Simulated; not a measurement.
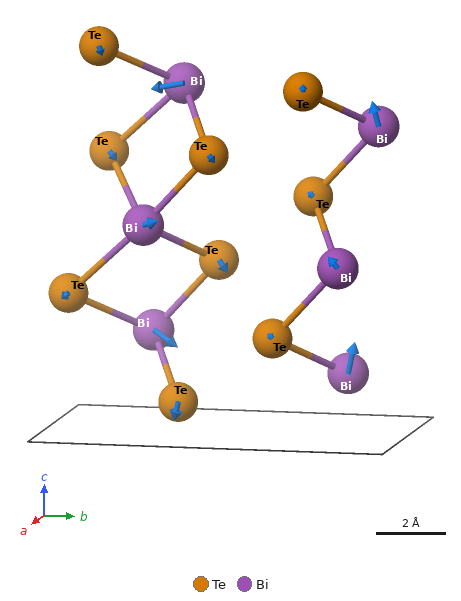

A relaxation of a slab of composition Bi2Te3 (cut from the R-3m phase). The starting structure is drawn; blue arrows show the displacements, 3 times their true length.

The picture is a ball-and-stick view of the cell of the calculation, outlined in the plane, without the vacuum, seen slightly off an axis.

The slab is the (1 0 1) face of Bi2Te3.

These are results of DFT PBEsol, scalar-relativistic, plane waves, PAW, not measurements.

Input file:
```yaml
crystal:
  lattice:
    - [4.3823078114, 0.0, 0.0]
    - [-2.1911539057, 10.1769341258, 0.0]
    - [0.0, 0.0, 25.5066505766]
  atoms:
    - { symbol: Te, position: [0.689944998, 0.379889996, 0.2940409591] }
    - { symbol: Bi, position: [0.4094576813, 0.8189153626, 0.3220813231] }
    - { symbol: Bi, position: [0.1137206328, 0.2274412657, 0.3516462052] }
    - { symbol: Te, position: [0.8332333161, 0.6664666322, 0.3796865691] }
    - { symbol: Te, position: [0.5231783141, 0.0463566282, 0.4106828195] }
    - { symbol: Te, position: [0.2131233121, 0.4262466243, 0.4416790698] }
    - { symbol: Bi, position: [0.9326359954, 0.8652719908, 0.4697194337] }
    - { symbol: Bi, position: [0.6368989469, 0.2737978939, 0.4992843159] }
    - { symbol: Te, position: [0.3564116302, 0.7128232604, 0.5273246798] }
    - { symbol: Te, position: [0.0463566282, 0.0927132565, 0.5583209302] }
    - { symbol: Te, position: [0.7363016262, 0.4726032525, 0.5893171805] }
    - { symbol: Bi, position: [0.4558143095, 0.911628619, 0.6173575444] }
    - { symbol: Bi, position: [0.1600772611, 0.3201545221, 0.6469224266] }
    - { symbol: Te, position: [0.8795899443, 0.7591798887, 0.6749627905] }
    - { symbol: Te, position: [0.5695349423, 0.1390698847, 0.7059590409] }
basis:
  ecutwfc: 420
kpoints:
  mp_grid: { grid: [8, 4, 1] }
hamiltonian:
  xc: pbesol
scf:
  occupations: { method: gaussian, width: 0.05 }
output:
  forces: true
  eigenvalues: true
  write_density: true
  write_potential: true
  elf: true
  volumetric_format: npy
relax:
  adjacent_minimum: "off"
  f_tol: 0.02
  max_steps: 60
efield:
  axis: 3
  dipole_correction: true
  ramp_width: 0.04
```

Launched with:
```bash
dft run input.yaml --threads 8 --pin off --max-ram 15360MiB --backend cpu --events-out ev --progress --plain --runs-dir out
```

Question: Atoms of which element are displaced furthest, and by how much?

Answer: Bismuth: up to 0.36 Å, against 0.20 Å for tellurium.

Question: What happened in the run?

Answer: Bi13 moves most relative to the structure's centre: 0.36 Å at 75° to the normal (−c side). By element the largest moves are Bi 0.36 Å, Te 0.20 Å. The lattice vectors keep their values. Some distances before and after: Bi2–Te5 3.235 → 2.862 Å, Te10–Bi13 3.235 → 2.947 Å, Te10–Bi12 3.235 → 3.492 Å, Bi3–Te5 3.235 → 3.471 Å. Among the angles between lasting bonds that change: Bi7–Te10–Bi13 180.0° → 169.2°, Te1–Bi3–Te5 175.7° → 166.4°, Te10–Bi13–Te15 85.3° → 94.0°. After 5 geometry steps the energy has fallen by 1.022 eV per cell of the calculation. The largest force component goes from 1.5 to 0.014 eV/Å. Cost: 7.2 min on 8 threads of Arm Neoverse V1 (shared host), peak memory 6.2 GiB.
